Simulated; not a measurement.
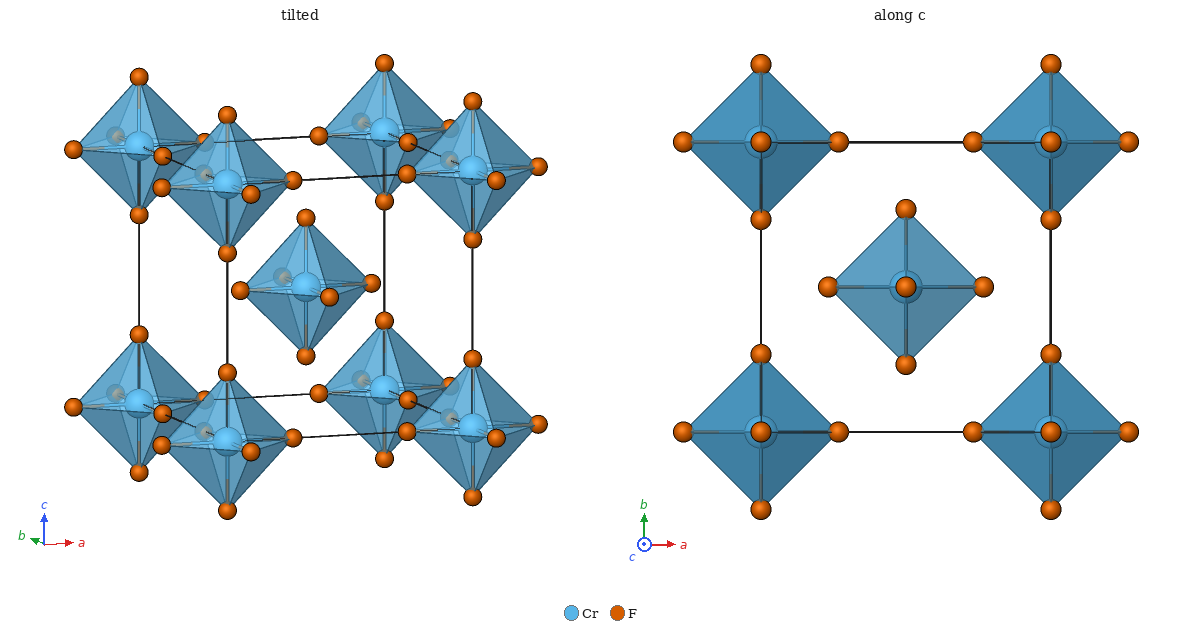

This polyhedral model is shown slightly off an axis and along the c axis. Lines trace the edges of the conventional unit cell. A few atoms beyond the faces are included. Cell: a = 6.53 Å, b = 6.53 Å, c = 6.53 Å, α = 90.00°, β = 90.00°, γ = 90.00°.

Origin of the cell: a structure type filled with these elements by a generator (whether the compound takes this form wasn't checked). Earlier steps of the study may have refined or changed the cell and positions. It was run through an electronic-structure code as a DFT input.

> Summary of the structure:

Chemical formula CrF₆. The lattice is body-centred cubic and the space group Im-3m (No. 229). Cell content 2 Cr, 12 F; Z = 2. The polyhedra are CrF6 octahedra; they share no atoms with one another. Cr bonds to six F in an octahedral arrangement at about 1.7 Å. F is surrounded by one Cr at about 1.7 Å. The bonds build separate CrF6 groups.

The calculation used an electronic-structure code, DFT PBE+U, scalar-relativistic, plane waves, PAW, with an energy cutoff of 420 eV, k-points about 0.23 Å⁻¹ apart, Gaussian smearing of 0.02 eV, U_eff = 3.70 eV on Cr d, no spin polarisation (a spin-restricted run, not always the ground state).

> Classify it as metallic or gapped, with the value.

A semiconductor at this level, with a gap of 2.05 eV, indirect.

> Give the Bader charge of each element.

Cr +2.51 e; F -0.42 e.

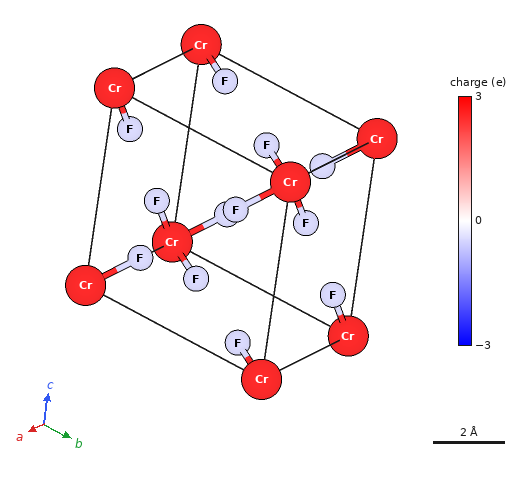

The atoms coloured by those charges. The run's cell of 7 atoms is drawn, so axes and origin can differ from the first picture.

> Is the structure in equilibrium?

Yes. The largest force is 0.01 eV/Å. The pressure is 0.1 GPa, close to zero.

The PBE+U single point behind this (7 atoms in its input) took 83 s of wall time on one thread of Intel Xeon Platinum 8488C (Sapphire Rapids), with a peak memory of 0.72 GiB. Command: `dft run input.yaml --threads 1 --pin off --max-ram 2048MiB --backend cpu --events-out ev --progress --plain --runs-dir out`. The host was shared, so the time is rough. The program was a development build.
